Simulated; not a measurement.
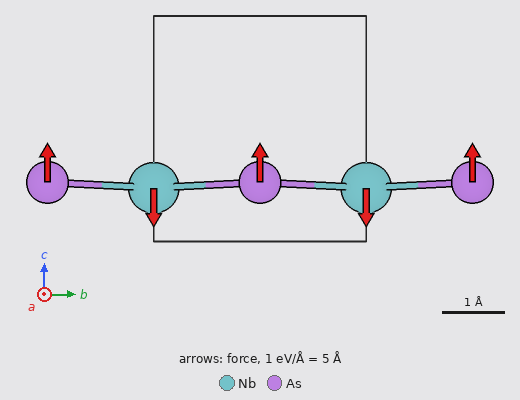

Starting geometry of crystalline NbAs (a generated structure, set up in P4mm) (coarse preliminary run) with the computed forces as red arrows. A ball-and-stick model of the cell of the calculation, seen along the a axis.

Method: DFT PBE, scalar-relativistic, plane waves, PAW. Settings: plane-wave cutoff 420 eV; k-point mesh 6 × 6 × 6; occupations gaussian; smearing width 0.1 eV; no spin polarisation; cell and atoms relaxed; force threshold 0.04 eV/Å; at most 70 steps.

### Is this structure relaxed? If not, where do the atoms go?

It isn't relaxed: the largest force vector, on Nb atoms, is 0.13 eV/Å. The atoms end up moving mostly along the starting forces (cosine between the two patterns 1.00). After 11 accepted moves (12 points after the start) the energy has fallen by 842 meV per atom. The largest force component goes from 0.13 to 0.00014 eV/Å. Pressure: 9.73 GPa at the start and −0.01 GPa at the end. The SCF was repeated once at an unchanged geometry on a basis and grid sized afresh for the cell, which shifted the energy by 0.5 meV per atom at most. The largest moves relative to the cell, 0.77 Å, are those of Nb and As atoms. Largest moves by element: Nb 0.77 Å, As 0.77 Å. Cell: a = b 3.459 → 3.216 Å (−7.0 %), c 3.669 → 3.225 Å (−12.1 %). Volume −24.0 %. Among the contacts that change: As–Nb 4.337 → 2.788 Å, As–As 3.669 → 3.225 Å, Nb–Nb 3.669 → 3.225 Å, As–Nb 2.447 → 2.788 Å. New near contacts form: As–Nb (4.34 → 2.79 Å). Bond angles that change, for instance: As–Nb–As 175.9° → 109.3°, Nb–As–Nb 175.9° → 109.3°, Nb–As–Nb 89.9° → 70.5°. The space group (tolerance 0.01 Å) goes from P4mm (No. 99) to Pm-3m (No. 221).

The PBE cell relaxation behind this (2 atoms in its input) took 36 s of wall time on one thread of Arm Neoverse V2, with a peak memory of 0.34 GiB. Command: `dft run input.yaml --threads 1 --pin off --max-ram 2048MiB --backend cpu --events-out ev --progress --plain --runs-dir out`. The host was shared with other jobs. The program was a development build.
